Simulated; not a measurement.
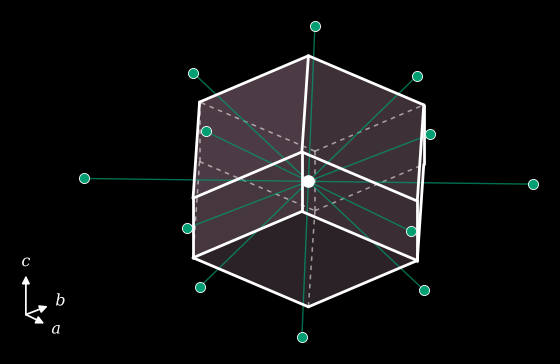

Crystal: Bi, coordinates from a relaxation with DFT PBEsol, scalar-relativistic, plane waves, PAW; the starting structure was generated, so it need not be a known form of this composition. The Wigner–Seitz cell of the crystal's lattice, with lines to the lattice points that define its faces. Symmetry computed with spglib at a tolerance of 0.002 Å; standard conventional cell.

a = 9.730 Å, b = 9.730 Å, c = 16.563 Å, α = 90.00°, β = 90.00°, γ = 120.00°; lattice centring R.

> Which of Fedorov's five parallelohedra is it?

A rhombic dodecahedron: 12 faces (12 with 4 edges), 24 edges, 14 vertices. Its volume is that of the primitive cell, 452.7 Å³.

> Which lattice vectors do the faces bisect?

```tsv
example	length (Å)	faces	edges of each	area (Å²)
2/3 a + 1/3 b + 1/3 c	7.88	6	4	39.0
a + b	9.73	6	4	15.0
```

Timing: the PBEsol cell relaxation behind this (12 atoms in its input) took 1.9 min of wall time on one thread (processor not recorded). The program was a development build.
